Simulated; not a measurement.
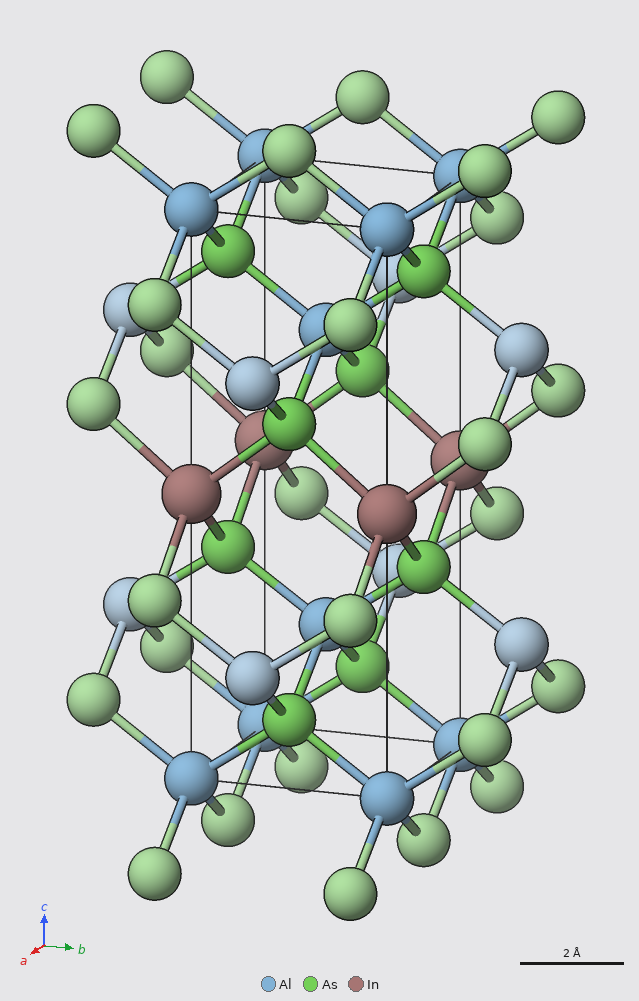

Crystal structure, ball-and-stick style, seen slightly off an axis. Atoms at the boundary of the conventional unit cell (the box) are drawn once for each face, edge or corner they touch. The bonded neighbours beyond the faces are included, in fainter colours.

Al₃InAs₄, space group P-4m2 (No. 115), a = 4.087 Å, b = 4.087 Å, c = 11.571 Å, α = 90.00°, β = 90.00°, γ = 90.00°. The cell started as a structure type filled with these elements by a generator (whether the compound takes this form wasn't checked). Earlier steps of the study may have refined or changed the cell and positions. It was run through an electronic-structure code as a DFT input.

This one geometry was computed with an electronic-structure code (DFT, plane waves, PAW) at five levels of theory: PBE, r2SCAN, PBE with spin-orbit coupling, PBE0 and HSE06. It was relaxed beforehand with r2SCAN.

**Which level gives the highest pressure at this volume, and what does that say about its equilibrium volume?**

Highest: PBE (1.9 GPa) and PBE with spin-orbit coupling (1.9 GPa), which points to the largest equilibrium volume. Lowest, with the smallest volume: r2SCAN (0.0 GPa), PBE0 (0.0 GPa) and HSE06 (0.2 GPa). Levels within 0.5 GPa of each other can't be told apart.

**How does the band gap change with the level of theory?**

PBE with spin-orbit coupling: a gap of 1.14 eV, direct; PBE: a gap of 1.24 eV, direct; r2SCAN: a gap of 1.76 eV, indirect; HSE06: a gap of 2.04 eV, indirect; PBE0: a gap of 2.69 eV, indirect.

**Collect the results in a table.**

| level | cutoff (eV) | k-mesh of the run's cell | gap (eV) | pressure (GPa) |
| --- | --- | --- | --- | --- |
| PBE | 420 | 6×6×2 | 1.24 | 1.9 |
| r2SCAN | 500 | 6×6×2 | 1.76 | 0.0 |
| PBE with spin-orbit coupling | 420 | 6×6×2 | 1.14 | 1.9 |
| PBE0 | 420 | 4×4×2 | 2.69 | 0.0 |
| HSE06 | 420 | 4×4×2 | 2.04 | 0.2 |

Gaps are taken on the k-mesh, the band path or extra points of each run.

Timing: 5 timed runs behind this (inputs of 8 atoms) took 12 s to 2.3 min of wall time each (median 54 s), on 4 threads of Arm Neoverse V1. Of these: r2SCAN single point, 12 s; PBE band structure, 19 s; HSE06 single point, 2.1 min; PBE0 single point, 2.3 min. Launch command: `dft run input.yaml --threads 4 --pin off --max-ram 6451MiB --backend cpu --events-out ev --progress --plain --runs-dir out`. Each time covers all that its run computed. The hosts were shared with other jobs. The program was a development build.
